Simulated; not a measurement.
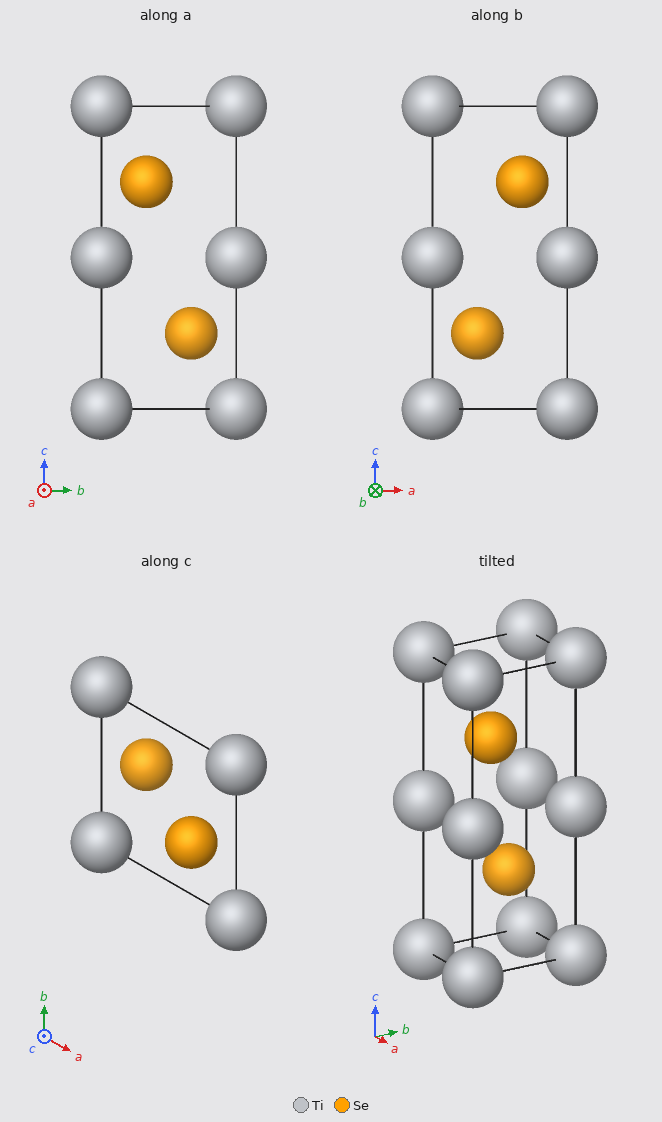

The image is a spheres-only drawing of a crystal, viewed along the a axis, along the b axis, along the c axis and slightly off an axis. The conventional unit cell is outlined; an atom on or near a face, edge or corner is repeated at each equivalent position.

Lattice parameters: a = 3.5554 Å, b = 3.5554 Å, c = 6.9274 Å, α = 90.000°, β = 90.000°, γ = 120.000°.

### Convert the drawing into a CIF with its space group and independent sites.

```cif
data_structure
_symmetry_space_group_name_H-M 'P 63/m m c'
_symmetry_Int_Tables_number 194
_cell_length_a 3.5554
_cell_length_b 3.5554
_cell_length_c 6.9274
_cell_angle_alpha 90.000
_cell_angle_beta 90.000
_cell_angle_gamma 120.000
_cell_volume 75.84
loop_
_atom_site_label
_atom_site_type_symbol
_atom_site_symmetry_multiplicity
_atom_site_Wyckoff_symbol
_atom_site_fract_x
_atom_site_fract_y
_atom_site_fract_z
_atom_site_occupancy
Ti1 Ti 2 a 0.0000 0.0000 0.0000 1
Se1 Se 2 c 0.3333 0.6667 0.2500 1
```

The structure was taken from a structure type filled with these elements by a generator (whether the compound takes this form wasn't checked). It was relaxed at fixed volume with DFT PBE, scalar-relativistic, plane waves, PAW.

At this level of theory the run's own cell isn't at rest (stretched, at -8 GPa), so its distances can differ from those at equilibrium, the more so the softer the solid.

Cost: the PBE fixed-volume relaxation behind this (4 atoms in its input) took 40 s on 2 threads of Arm Neoverse V2, with a peak memory of 0.57 GiB. Launch command: `dft run input.yaml --threads 2 --pin off --max-ram 2662MiB --backend cpu --events-out ev --progress --plain --runs-dir out`. The host was shared, so the time is rough. The program was a development build.
